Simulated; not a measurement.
System: CuI, space group F-43m (No. 216) (one of a set of cubic test structures, which need not be the stable phase).

Input of one of the runs behind the figure:
```
crystal:
  lattice:
    - [0.0, 3.024563142615, 3.024563142615]
    - [3.024563142615, 0.0, 3.024563142615]
    - [3.024563142615, 3.024563142615, 0.0]
  atoms:
    - { symbol: Cu, position: [0.0, 0.0, 0.0] }
    - { symbol: I, position: [0.25, 0.25, 0.25] }
kpoints:
  mp_grid: { grid: [4, 4, 4] }
hamiltonian:
  xc: hse06
  pseudopotentials:
    kind: paw
    paw:
      Cu: "pseudopotentials/pbe/paw/dft_paw_generated_hard_1/Cu.paw"
      I: "pseudopotentials/pbe/paw/dft_paw_generated_hard_1/I.paw"
scf:
  occupations: { method: fermi_dirac, width: 0.05 }
  convergence: { dr2_threshold: "1e-10 eV" }
  exx: { energy_threshold: "2e-8 eV", singularity: regularized }
output:
  forces: true
  stress: true
  eigenvalues: true
```

Command:
```bash
dft run input.yaml --threads 2
```

Computed with a development build: equation of state of a cubic crystal from periodic Kohn-Sham density functional theory without spin, third-order Birch-Murnaghan fit to the free energies; pressure corrected for the finite basis. Level: HSE06.

- structure type: zinc blende
- atoms in cell: 2
- space group number: 216
- lattice centring: face-centred primitive
- k mesh: 4×4×4
- occupation method: Fermi–Dirac
- occupation width: 0.05 eV
- wave cutoff: 700 eV
- datasets: hard PAW
- density tolerance: 1e-10 eV
- bands: 22
- density cutoff ratio: 4
- search for lower states: default
- exchange singularity: regularized

Predict the energy above the lowest point and pressure against volume. The volume takes the values 25.97, 26.82, 27.67, 28.52, 29.36 Å³/atom.

A third-order Birch–Murnaghan fit gives V0 = 28.46 Å³/atom, B0 = 36.4 GPa and B′ = 5.2. The energy above the lowest point is 29.8 meV/atom at volume 25.97 Å³/atom and 3.1 meV/atom at 29.36 Å³/atom; the lowest computed point is at volume 28.52 Å³/atom (0.0 meV/atom), and no other minimum shows. The pressure falls from 4.216 GPa at volume 25.97 Å³/atom to −1.046 GPa at 29.36 Å³/atom, and changes sign near 28.47 Å³/atom.

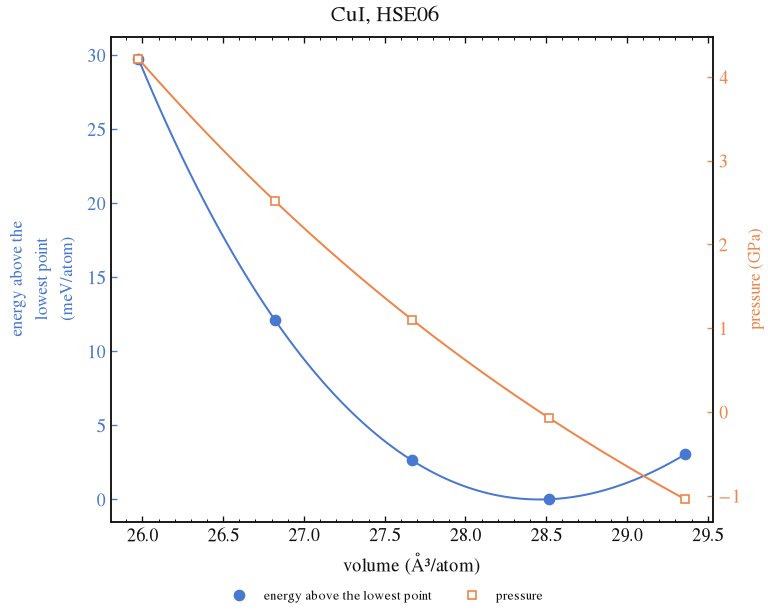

Keep in mind: pseudopotentials made with PBE, not this functional.
